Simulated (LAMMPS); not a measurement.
# Run report: ZnSe, geometry relaxation (part 2 of 2)

The same run, continued: ZnSe (4 atoms in the cell); classical potential CdTeZnSeHgS0.sw (style sw) (LAMMPS 22 Jul 2025 update 4). The structure was built on a prototype by a generator. The geometry comes from this level: r2SCAN.

Geometry of the input (Å; fractional positions):
```
4.1514  0.0000  0.0000
-2.0757  3.5952  0.0000
0.0000  0.0000  6.1747
Zn 0.3333  0.6667  0.2500
Zn 0.6667  0.3333  0.7500
Se 0.6667  0.3333  0.2500
Se 0.3333  0.6667  0.7500
```

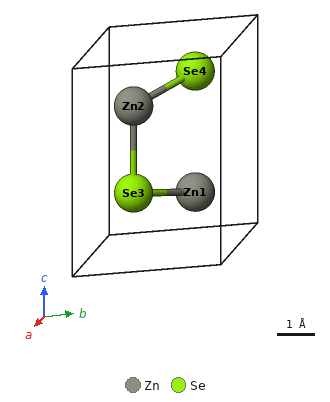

The geometry at step 220 of the log (ball-and-stick view of the cell of the calculation, seen slightly off an axis; atoms are numbered from 1 in the order of the input).

Trajectory as extended XYZ, continued
```
4
Lattice="4.3005 0.0000 0.0000 -2.0907 3.7242 0.0000 0.0000 0.0000 5.6808" Properties=species:S:1:pos:R:3:forces:R:3 step=80 energy=-9.73883 pressure_GPa=1.57
Zn   -0.0359    2.4183    1.6672   -0.1697   0.0054   0.0000
Zn    2.0966    1.1769    4.5076    0.1697  -0.0054   0.0000
Se    2.0967    1.1769    1.6672    0.2110  -0.0075   0.0000
Se   -0.0361    2.4183    4.5076   -0.2110   0.0075   0.0000
4
Lattice="4.3407 0.0000 0.0000 -2.1027 3.7589 0.0000 0.0000 0.0000 5.6240" Properties=species:S:1:pos:R:3:forces:R:3 step=90 energy=-9.80082 pressure_GPa=1.40
Zn   -0.0513    2.4241    1.6814   -0.1622   0.0054   0.0000
Zn    2.1001    1.1711    4.4934    0.1622  -0.0054   0.0000
Se    2.1004    1.1711    1.6814    0.2125  -0.0079   0.0000
Se   -0.0517    2.4242    4.4934   -0.2125   0.0079   0.0000
4
Lattice="4.3822 0.0000 0.0000 -2.1261 3.7948 0.0000 0.0000 0.0000 5.5840" Properties=species:S:1:pos:R:3:forces:R:3 step=100 energy=-9.82984 pressure_GPa=0.51
Zn   -0.0751    2.4302    1.6914   -0.1013   0.0025   0.0000
Zn    2.1004    1.1650    4.4834    0.1013  -0.0025   0.0000
Se    2.1012    1.1650    1.6914    0.1406  -0.0038   0.0000
Se   -0.0759    2.4302    4.4834   -0.1406   0.0038   0.0000
4
Lattice="4.4019 0.0000 0.0000 -2.1673 3.8125 0.0000 0.0000 0.0000 5.5672" Properties=species:S:1:pos:R:3:forces:R:3 step=110 energy=-9.83559 pressure_GPa=0.00
Zn   -0.1067    2.4331    1.6956    0.0288  -0.0007   0.0000
Zn    2.0908    1.1621    4.4792   -0.0288   0.0007   0.0000
Se    2.0921    1.1620    1.6956   -0.0275   0.0007   0.0000
Se   -0.1081    2.4332    4.4792    0.0275  -0.0007   0.0000
4
Lattice="4.4021 0.0000 0.0000 -2.1996 3.8124 0.0000 0.0000 0.0000 5.5672" Properties=species:S:1:pos:R:3:forces:R:3 step=120 energy=-9.83627 pressure_GPa=0.00
Zn   -0.1241    2.4330    1.6956    0.0012   0.0000   0.0000
Zn    2.0759    1.1622    4.4792   -0.0012   0.0000   0.0000
Se    2.0768    1.1622    1.6956   -0.0030   0.0001   0.0000
Se   -0.1250    2.4330    4.4792    0.0030  -0.0001   0.0000
4
Lattice="4.4022 0.0000 0.0000 -2.2008 3.8124 0.0000 0.0000 0.0000 5.5672" Properties=species:S:1:pos:R:3:forces:R:3 step=130 energy=-9.83627 pressure_GPa=-0.00
Zn   -0.1251    2.4330    1.6956    0.0001   0.0000   0.0000
Zn    2.0757    1.1622    4.4792   -0.0001   0.0000   0.0000
Se    2.0759    1.1622    1.6956   -0.0005   0.0000   0.0000
Se   -0.1253    2.4330    4.4792    0.0005   0.0000   0.0000
4
Lattice="4.4022 0.0000 0.0000 -2.2011 3.8124 0.0000 0.0000 0.0000 5.5672" Properties=species:S:1:pos:R:3:forces:R:3 step=140 energy=-9.83627 pressure_GPa=-0.00
Zn   -0.1254    2.4330    1.6956    0.0000   0.0000   0.0000
Zn    2.0757    1.1622    4.4792    0.0000   0.0000   0.0000
Se    2.0757    1.1622    1.6956    0.0001   0.0000   0.0000
Se   -0.1254    2.4330    4.4792   -0.0001   0.0000   0.0000
4
Lattice="4.4051 0.0000 0.0000 -2.2177 3.8216 0.0000 0.0000 0.0000 5.5640" Properties=species:S:1:pos:R:3:forces:R:3 step=150 energy=-9.83702 pressure_GPa=-0.26
Zn   -0.1417    2.4342    1.6808    0.1720   0.0340  -0.1176
Zn    2.0754    1.1610    4.4628   -0.1720  -0.0340  -0.1176
Se    2.0748    1.1612    1.7120   -0.2119  -0.0443   0.1176
Se   -0.1411    2.4340    4.4939    0.2119   0.0443   0.1177
4
Lattice="4.3973 0.0000 0.0000 -2.2011 3.8117 0.0000 0.0000 0.0000 5.5735" Properties=species:S:1:pos:R:3:forces:R:3 step=160 energy=-9.85780 pressure_GPa=-0.12
Zn   -0.1315    2.4327    1.6548    0.1728   0.0189  -0.2981
Zn    2.0818    1.1625    4.4415   -0.1728  -0.0189  -0.2980
Se    2.0796    1.1626    1.7332   -0.2050  -0.0248   0.2980
Se   -0.1293    2.4326    4.5199    0.2050   0.0248   0.2981
4
Lattice="4.3747 0.0000 0.0000 -2.1843 3.7885 0.0000 0.0000 0.0000 5.6057" Properties=species:S:1:pos:R:3:forces:R:3 step=170 energy=-9.93480 pressure_GPa=-0.12
Zn   -0.1117    2.4290    1.6057    0.0188   0.0000  -0.5936
Zn    2.0789    1.1662    4.4085   -0.0188   0.0000  -0.5936
Se    2.0765    1.1662    1.7662   -0.0162  -0.0001   0.5936
Se   -0.1094    2.4290    4.5691    0.0162   0.0001   0.5936
4
Lattice="4.3411 0.0000 0.0000 -2.1762 3.7595 0.0000 0.0000 0.0000 5.6503" Properties=species:S:1:pos:R:3:forces:R:3 step=180 energy=-10.05214 pressure_GPa=-0.16
Zn   -0.0997    2.4242    1.5534    0.0171   0.0000  -0.8026
Zn    2.0749    1.1710    4.3786   -0.0171   0.0000  -0.8026
Se    2.0727    1.1710    1.7962   -0.0160  -0.0001   0.8026
Se   -0.0975    2.4242    4.6214    0.0160   0.0001   0.8026
4
Lattice="4.2997 0.0000 0.0000 -2.1620 3.7237 0.0000 0.0000 0.0000 5.7064" Properties=species:S:1:pos:R:3:forces:R:3 step=190 energy=-10.18744 pressure_GPa=-0.17
Zn   -0.0826    2.4182    1.4999    0.0159   0.0001  -0.8641
Zn    2.0720    1.1770    4.3531   -0.0159  -0.0001  -0.8641
Se    2.0698    1.1770    1.8217   -0.0153  -0.0002   0.8641
Se   -0.0805    2.4182    4.6749    0.0153   0.0002   0.8641
4
Lattice="4.2596 0.0000 0.0000 -2.1455 3.6890 0.0000 0.0000 0.0000 5.7675" Properties=species:S:1:pos:R:3:forces:R:3 step=200 energy=-10.30255 pressure_GPa=-0.15
Zn   -0.0643    2.4125    1.4506    0.0117   0.0001  -0.7980
Zn    2.0702    1.1828    4.3343   -0.0117  -0.0001  -0.7980
Se    2.0682    1.1828    1.8404   -0.0106  -0.0002   0.7980
Se   -0.0622    2.4124    4.7242    0.0106   0.0002   0.7980
4
Lattice="4.2276 0.0000 0.0000 -2.1307 3.6613 0.0000 0.0000 0.0000 5.8292" Properties=species:S:1:pos:R:3:forces:R:3 step=210 energy=-10.38215 pressure_GPa=-0.09
Zn   -0.0488    2.4078    1.4092    0.0078   0.0001  -0.7378
Zn    2.0695    1.1874    4.3238   -0.0078  -0.0001  -0.7378
Se    2.0675    1.1874    1.8509   -0.0057  -0.0002   0.7378
Se   -0.0468    2.4078    4.7656    0.0057   0.0002   0.7378
4
Lattice="4.2038 0.0000 0.0000 -2.1194 3.6406 0.0000 0.0000 0.0000 5.8910" Properties=species:S:1:pos:R:3:forces:R:3 step=220 energy=-10.43977 pressure_GPa=-0.02
Zn   -0.0372    2.4044    1.3743    0.0063   0.0001  -0.7548
Zn    2.0692    1.1908    4.3198   -0.0063  -0.0001  -0.7548
Se    2.0672    1.1908    1.8549   -0.0037  -0.0002   0.7548
Se   -0.0352    2.4044    4.8004    0.0037   0.0002   0.7548
4
Lattice="4.1844 0.0000 0.0000 -2.1104 3.6239 0.0000 0.0000 0.0000 5.9527" Properties=species:S:1:pos:R:3:forces:R:3 step=230 energy=-10.49038 pressure_GPa=0.03
Zn   -0.0278    2.4016    1.3427    0.0063   0.0001  -0.8055
Zn    2.0688    1.1936    4.3191   -0.0063  -0.0001  -0.8055
Se    2.0669    1.1936    1.8556   -0.0033  -0.0001   0.8055
Se   -0.0259    2.4016    4.8320    0.0033   0.0001   0.8055
4
Lattice="4.1658 0.0000 0.0000 -2.1016 3.6077 0.0000 0.0000 0.0000 6.0145" Properties=species:S:1:pos:R:3:forces:R:3 step=240 energy=-10.54187 pressure_GPa=0.01
Zn   -0.0188    2.3989    1.3114    0.0062   0.0001  -0.8122
Zn    2.0686    1.1963    4.3187   -0.0062  -0.0001  -0.8122
Se    2.0667    1.1963    1.8561   -0.0029  -0.0001   0.8122
Se   -0.0169    2.3989    4.8633    0.0029   0.0001   0.8122
4
Lattice="4.1457 0.0000 0.0000 -2.0914 3.5904 0.0000 0.0000 0.0000 6.0762" Properties=species:S:1:pos:R:3:forces:R:3 step=250 energy=-10.59490 pressure_GPa=0.00
Zn   -0.0086    2.3960    1.2787    0.0045   0.0000  -0.7467
Zn    2.0685    1.1992    4.3169   -0.0045   0.0000  -0.7467
Se    2.0667    1.1992    1.8579   -0.0007  -0.0001   0.7467
Se   -0.0068    2.3960    4.8960    0.0007   0.0001   0.7467
4
Lattice="4.1256 0.0000 0.0000 -2.0805 3.5730 0.0000 0.0000 0.0000 6.1380" Properties=species:S:1:pos:R:3:forces:R:3 step=260 energy=-10.64265 pressure_GPa=0.02
Zn    0.0021    2.3931    1.2458    0.0017   0.0000  -0.6537
Zn    2.0687    1.2021    4.3148   -0.0017   0.0000  -0.6537
Se    2.0670    1.2021    1.8599    0.0022   0.0000   0.6537
Se    0.0038    2.3931    4.9289   -0.0022   0.0000   0.6537
4
Lattice="4.1065 0.0000 0.0000 -2.0697 3.5564 0.0000 0.0000 0.0000 6.1997" Properties=species:S:1:pos:R:3:forces:R:3 step=270 energy=-10.68219 pressure_GPa=0.03
Zn    0.0125    2.3904    1.2135   -0.0008  -0.0001  -0.5560
Zn    2.0692    1.2048    4.3134    0.0008   0.0001  -0.5560
Se    2.0676    1.2049    1.8614    0.0046   0.0001   0.5560
Se    0.0141    2.3904    4.9612   -0.0046  -0.0001   0.5560
4
Lattice="4.0883 0.0000 0.0000 -2.0590 3.5407 0.0000 0.0000 0.0000 6.2615" Properties=species:S:1:pos:R:3:forces:R:3 step=280 energy=-10.71384 pressure_GPa=0.04
Zn    0.0226    2.3877    1.1819   -0.0025  -0.0001  -0.4573
Zn    2.0697    1.2075    4.3126    0.0025   0.0001  -0.4573
Se    2.0682    1.2075    1.8621    0.0060   0.0001   0.4573
Se    0.0241    2.3877    4.9929   -0.0060  -0.0001   0.4573
4
Lattice="4.0709 0.0000 0.0000 -2.0485 3.5256 0.0000 0.0000 0.0000 6.3232" Properties=species:S:1:pos:R:3:forces:R:3 step=290 energy=-10.73831 pressure_GPa=0.04
Zn    0.0324    2.3852    1.1509   -0.0035  -0.0001  -0.3593
Zn    2.0704    1.2100    4.3125    0.0035   0.0001  -0.3593
Se    2.0690    1.2100    1.8623    0.0066   0.0001   0.3593
Se    0.0338    2.3852    5.0239   -0.0066  -0.0001   0.3593
4
Lattice="4.0540 0.0000 0.0000 -2.0380 3.5109 0.0000 0.0000 0.0000 6.3850" Properties=species:S:1:pos:R:3:forces:R:3 step=300 energy=-10.75632 pressure_GPa=0.03
Zn    0.0421    2.3828    1.1203   -0.0039  -0.0001  -0.2621
Zn    2.0712    1.2124    4.3128    0.0039   0.0001  -0.2621
Se    2.0700    1.2125    1.8619    0.0066   0.0001   0.2621
Se    0.0434    2.3828    5.0544   -0.0066  -0.0001   0.2621
4
Lattice="4.0371 0.0000 0.0000 -2.0271 3.4962 0.0000 0.0000 0.0000 6.4467" Properties=species:S:1:pos:R:3:forces:R:3 step=310 energy=-10.76841 pressure_GPa=0.02
Zn    0.0521    2.3803    1.0901   -0.0038  -0.0001  -0.1645
Zn    2.0723    1.2149    4.3135    0.0038   0.0001  -0.1645
Se    2.0711    1.2149    1.8612    0.0061   0.0001   0.1645
Se    0.0532    2.3803    5.0846   -0.0061  -0.0001   0.1645
4
Lattice="4.0196 0.0000 0.0000 -2.0147 3.4811 0.0000 0.0000 0.0000 6.5085" Properties=species:S:1:pos:R:3:forces:R:3 step=320 energy=-10.77487 pressure_GPa=0.01
Zn    0.0629    2.3778    1.0601   -0.0030   0.0000  -0.0640
Zn    2.0739    1.2174    4.3143    0.0030   0.0000  -0.0640
Se    2.0729    1.2174    1.8605    0.0047   0.0000   0.0640
Se    0.0638    2.3778    5.1147   -0.0047   0.0000   0.0640
4
Lattice="4.0086 0.0000 0.0000 -2.0042 3.4715 0.0000 0.0000 0.0000 6.5459" Properties=species:S:1:pos:R:3:forces:R:3 step=330 energy=-10.77599 pressure_GPa=0.00
Zn    0.0714    2.3762    1.0418   -0.0001  -0.0001   0.0000
Zn    2.0757    1.2190    4.3147    0.0001   0.0001   0.0000
Se    2.0757    1.2190    1.8600    0.0001   0.0001   0.0000
Se    0.0715    2.3762    5.1330   -0.0001  -0.0001   0.0000
4
Lattice="4.0086 0.0000 0.0000 -2.0043 3.4715 0.0000 0.0000 0.0000 6.5460" Properties=species:S:1:pos:R:3:forces:R:3 step=340 energy=-10.77599 pressure_GPa=-0.00
Zn    0.0714    2.3762    1.0417    0.0000   0.0000   0.0000
Zn    2.0757    1.2190    4.3147    0.0000   0.0000   0.0000
Se    2.0757    1.2190    1.8600    0.0000   0.0000   0.0000
Se    0.0714    2.3762    5.1330    0.0000   0.0000   0.0000
4
Lattice="4.0086 0.0000 0.0000 -2.0043 3.4715 0.0000 0.0000 0.0000 6.5460" Properties=species:S:1:pos:R:3:forces:R:3 step=345 energy=-10.77599 pressure_GPa=0.00
Zn    0.0714    2.3762    1.0417    0.0000   0.0000   0.0000
Zn    2.0757    1.2190    4.3147    0.0000   0.0000   0.0000
Se    2.0757    1.2190    1.8600    0.0000   0.0000   0.0000
Se    0.0714    2.3762    5.1330    0.0000   0.0000   0.0000
4
Lattice="4.0086 0.0000 0.0000 -2.0043 3.4715 0.0000 0.0000 0.0000 6.5460" Properties=species:S:1:pos:R:3:forces:R:3 step=348 energy=-10.77599 pressure_GPa=-0.00
Zn    0.0714    2.3762    1.0417    0.0000   0.0000   0.0000
Zn    2.0757    1.2190    4.3147    0.0000   0.0000   0.0000
Se    2.0757    1.2190    1.8600    0.0000   0.0000   0.0000
Se    0.0714    2.3762    5.1330    0.0000   0.0000   0.0000
```

Summary

| quantity | value |
| --- | --- |
| outcome | converged |
| space group (tolerance 0.01 Å) | P6₃/mmc (194) → P6₃mc (186) |
| potential energy | −10.7760 eV |
| pressure | 0.00 GPa |
| final volume | 91.09 Å³ |
| final cell | a = 4.009 Å, b = 4.009 Å, c = 6.546 Å, α = 90.00°, β = 90.00°, γ = 120.00° |
| peak memory | 0.029 GiB |

The LAMMPS run behind this (4 atoms in its input) needed 0.12 s on one thread of Arm Neoverse V2. Command: `lmp -in in.lmp -log none -nocite`. The host was shared, so the time is rough.
